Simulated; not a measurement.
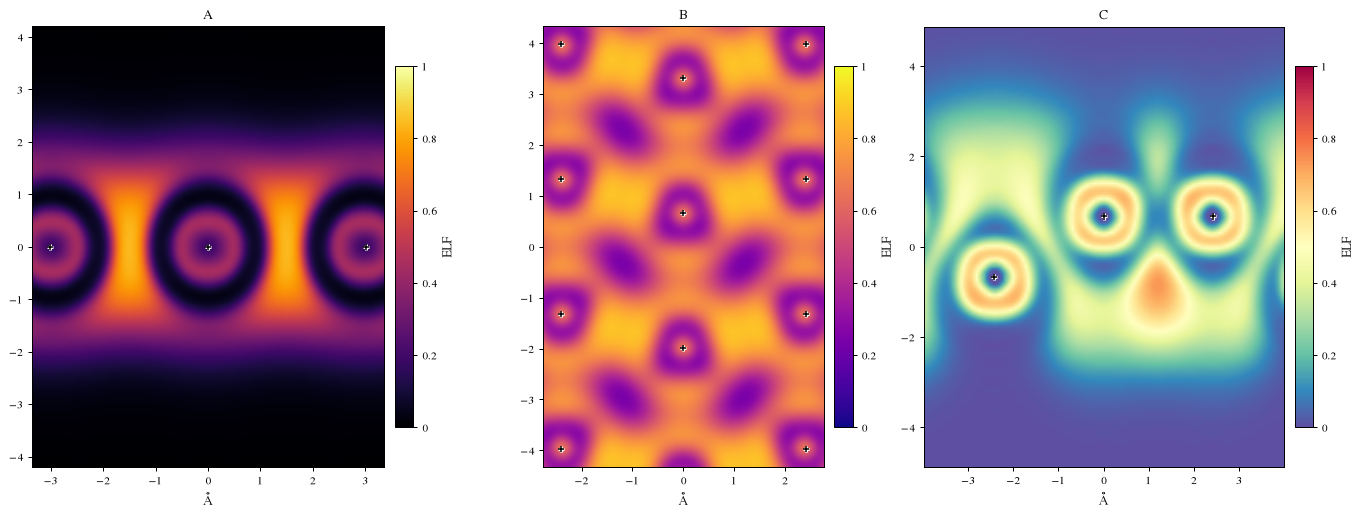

The ELF of 3 systems, each on a plane through atoms (crosses mark nuclei in the plane).

The calculation used DFT PBE, scalar-relativistic, plane waves, PAW.

System 1: Ti, the (110) plane of the calculation cell, a cut from vacuum to vacuum. A structure generated by program, which may or may not match a known phase; computed without spin polarisation.

```
Ti
1.0
     4.19940    0.00000    0.00000
    -2.09970    3.63678    0.00000
     0.00000    0.00000   26.49646
Ti
3
Cartesian
  0.0000 2.4245 8.0266
  2.0997 1.2122 8.0266
  0.0000 0.0000 6.6829
```

System 2: Mg, the (11̄0) plane of the calculation cell, a cut from vacuum to vacuum. A structure generated by program, which may or may not match a known phase.

```
Mg
1.0
     6.02005    0.00000    0.00000
    -3.01003    5.21352    0.00000
     0.00000    0.00000   23.80000
Mg
3
Direct
  0.50000 0.00000 0.29412
  0.00000 0.50000 0.29412
  0.50000 0.50000 0.29412
```

System 3: Si, the (010) plane of the conventional cell. Space group I4₁/amd; a structure generated by program, which may or may not match a known phase.

**Which map belongs to which system?**

Panel A is system 2, Mg: the plane holds Mg. Mg–Mg (3.01 Å): the ELF peaks at about 0.85 between the atoms. Panel B is system 3, Si: the plane holds Si. Si–Si (2.50 Å): the ELF peaks at about 0.85 between the atoms. Panel C is system 1, Ti: the plane holds Ti. Ti–Ti (2.42 Å): the ELF is about 0.10 at the midpoint; no shared electron pair shows on this line.

Time and hardware: 3 timed runs behind this (PBE cell relaxation; inputs of 2 to 3 atoms) took 2.3 to 4.7 min of wall time each, on one thread of Intel Xeon at 2.5 GHz (Skylake/Cascade Lake). Launch command: `dft run input.yaml --threads 1 --pin off --max-ram 2560MiB --backend cpu --events-out ev --progress --plain --runs-dir out`. The hosts were shared, and the program was a development build.
